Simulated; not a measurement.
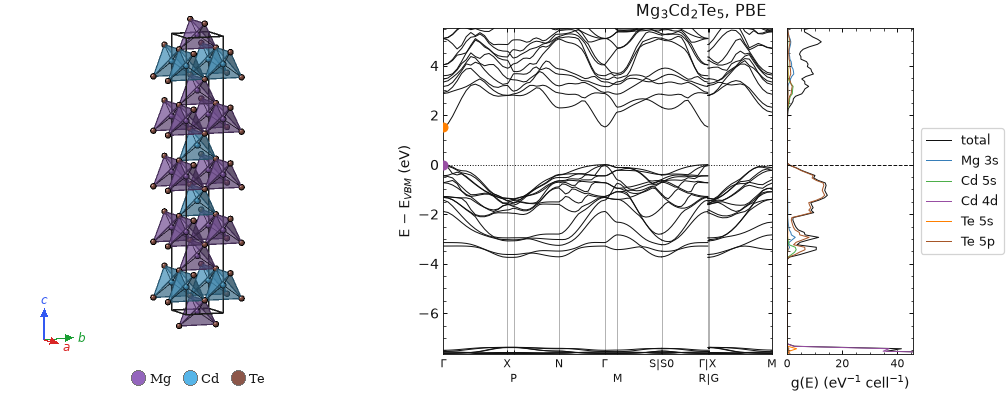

Band structure and density of states of Mg3Cd2Te5, space group I-4m2, 10 atoms in the cell, beside the structure. Computed with an electronic-structure code: DFT PBE, scalar-relativistic, plane waves, PAW, no spin polarisation, 8×8×8 k mesh, 420 eV cutoff, Gaussian smearing of 0.02 eV. Energies are counted from the top of the valence band. The partial curves are projected on Löwdin-orthogonalised atomic shells; they sum to less than the total at higher energies, where shells without a projector contribute.

The material is gapped. The gap along this path is 1.53 eV and direct: both edges lie at Γ. Two bands meet at the valence-band top at Γ: it is doubly degenerate (spin aside). The next level lies only 0.04 eV lower. The top valence band spans 1.4 eV and the lowest conduction band 1.7 eV. The direct gaps are 2.24 eV at M, 4.19 eV at P and 2.69 eV at N.

The structure is an invented one, so it need not be a known or stable phase. Spin-orbit coupling is left out, which matters for Te.

Time and hardware: the PBE single point behind this (10 atoms in its input) needed 8.9 min of wall time on 4 threads of AMD EPYC 7R43 (Zen 3), with a peak memory of 3.7 GiB. The host was shared, so the time is rough. The program was a development build.
